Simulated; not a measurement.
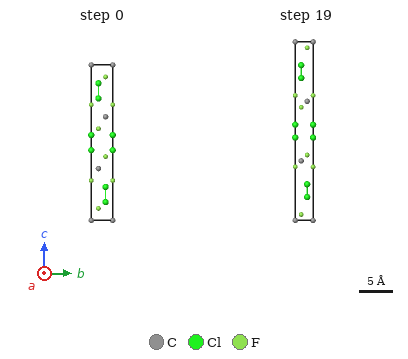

The structure of crystalline CCl2F2 (built on the CaGa2As2-166 type type) before (left) and after (right) a relaxation, at one scale.

The picture is a ball-and-stick view of the conventional cell (3 times the calculation's cell), seen along the a axis. Lengths and directions refer to the drawn axes.

All numbers below come from DFT, PBEsol, plane waves, PAW. (plane-wave cutoff 420 eV; k-point mesh 6 × 6 × 6; occupations fermi dirac; smearing width 0.03 eV; no spin polarisation; cell and atoms relaxed; force threshold 0.01 eV/Å; at most 120 steps)

> What changed between the two?

Over 15 accepted moves (19 points after the start) the energy falls by 5.858 eV per cell of the calculation. The largest force component goes from 3.4 to 0.00017 eV/Å. Pressure: −4.61 GPa at the start and 0.01 GPa at the end. At 4 points the geometry stayed and the basis and grid were re-selected for the new cell (energy shift of 14.3 meV per cell of the calculation at most each time). The largest moves relative to the cell, 1.21 Å, are those of F atoms. Largest moves by element: F 1.21 Å, Cl 0.35 Å. C stays in place. Cell: a = b 3.810 → 3.162 Å (−17.0 %), c 23.869 → 27.408 Å (+14.8 %). Volume −20.9 %. Among the contacts that change: Cl–Cl 2.324 → 1.974 Å. The space group stays R-3m (No. 166). Cost: 34 s on 2 threads of Arm Neoverse V2, with other jobs on the host, peak memory 0.39 GiB.

Limits of the set-up: layers or molecules are held without a dispersion correction, so any spacing between them is unreliable.
